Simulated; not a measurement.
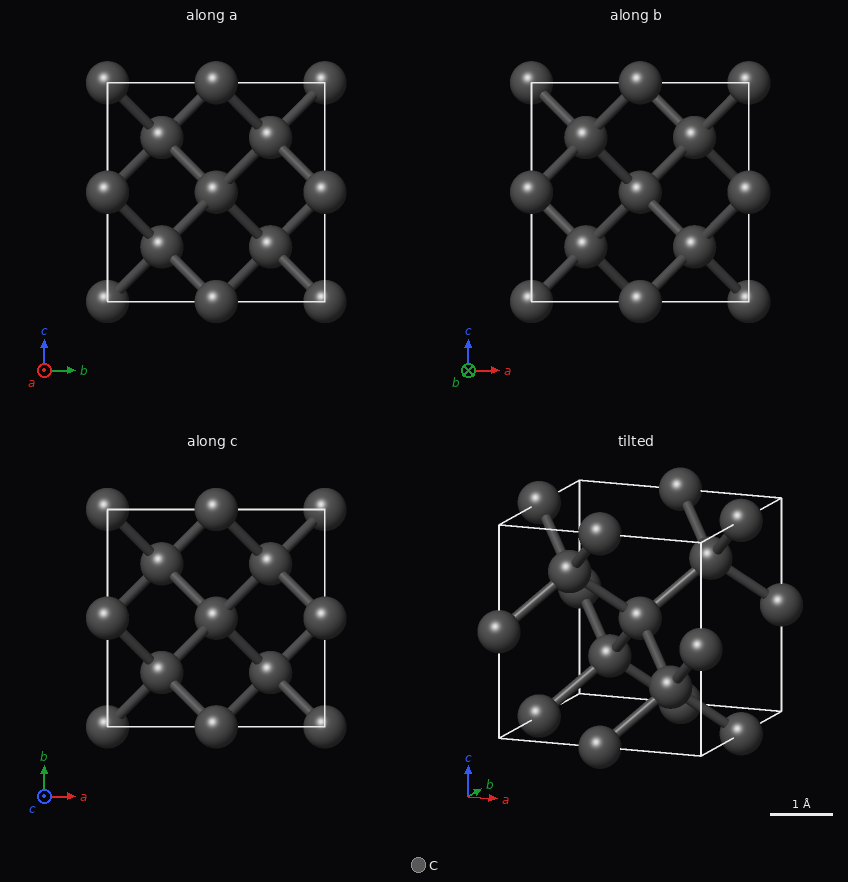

View along the a axis, along the b axis, along the c axis and slightly off an axis, drawn as a ball-and-stick model. The frame is the drawn cell (a repeat of the simulation cell); atoms at its boundary are shown with their periodic copies.

Lattice parameters: a = 3.560 Å, b = 3.560 Å, c = 3.583 Å, α = 90.00°, β = 90.00°, γ = 90.00°. Put a along x and b in the xy plane.

Put the structure into a POSCAR file.

```
C
1.0
     3.560    0.000    0.000
     0.000    3.560    0.000
     0.000    0.000    3.583
C
8
Direct
  0.5000 0.0000 0.0000
  0.7500 0.2500 0.2500
  0.0000 0.5000 0.0000
  0.2500 0.7500 0.2500
  0.0000 0.0000 0.5000
  0.2500 0.2500 0.7500
  0.5000 0.5000 0.5000
  0.7500 0.7500 0.7500
```

Origin of the cell: a structure type filled with this element by a generator (whether the element takes this form wasn't checked). The cell was then strained or its atoms displaced on purpose. It was run through an electronic-structure code as a DFT input.

Timing: the r2SCAN single point behind this (2 atoms in its input) took 1 s (wall time) on 4 threads (processor not recorded). The program was a development build.
